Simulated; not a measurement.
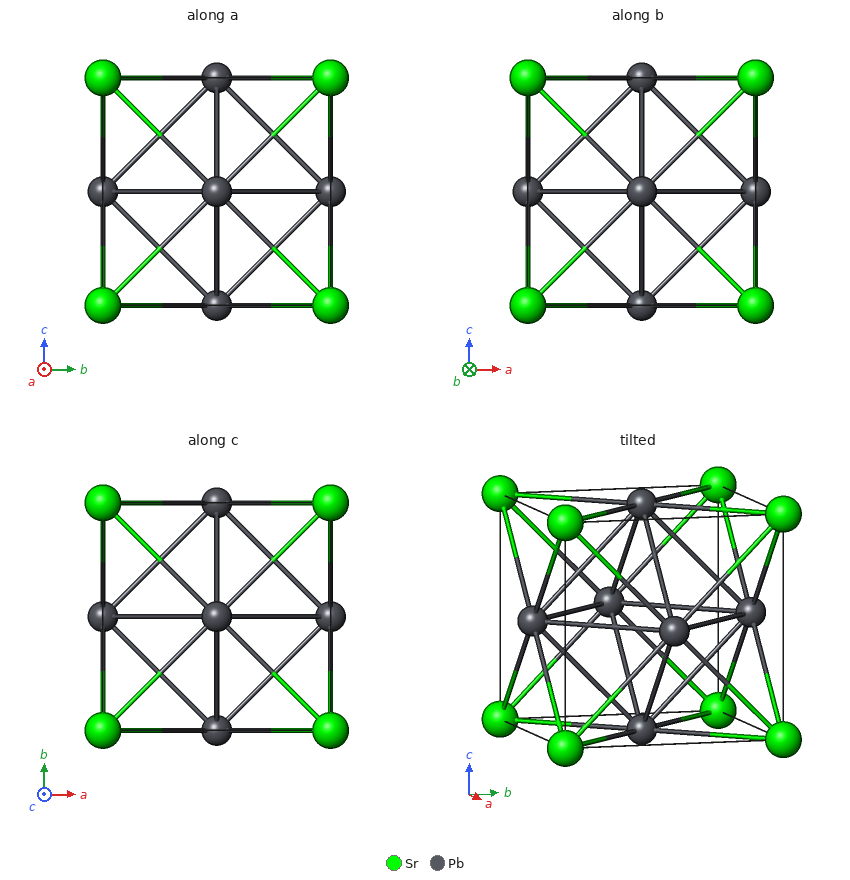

We look at a ball-and-stick model of the crystal along the a axis, along the b axis, along the c axis and slightly off an axis. Atoms at the boundary of the conventional unit cell (the box) are drawn once for each face, edge or corner they touch.

Lattice parameters: a = 4.939 Å, b = 4.939 Å, c = 4.939 Å, α = 90.00°, β = 90.00°, γ = 90.00°.

From the views, write a table of Wyckoff sites.

Answer. Space group Pm-3m (No. 221).
| atom | site | x | y | z |
| --- | --- | --- | --- | --- |
| Sr | 1a | 0.0000 | 0.0000 | 0.0000 |
| Pb | 3c | 0.0000 | 0.5000 | 0.5000 |

Its origin is a structure type filled with these elements by a generator (whether the compound takes this form wasn't checked). Earlier steps of the study may have refined or changed the cell and positions. An electronic-structure calculation with the program was run on it.

Time and hardware: the PBEsol single point behind this (4 atoms in its input) needed 14 s of wall time on 4 threads (processor not recorded). The program was a development build.
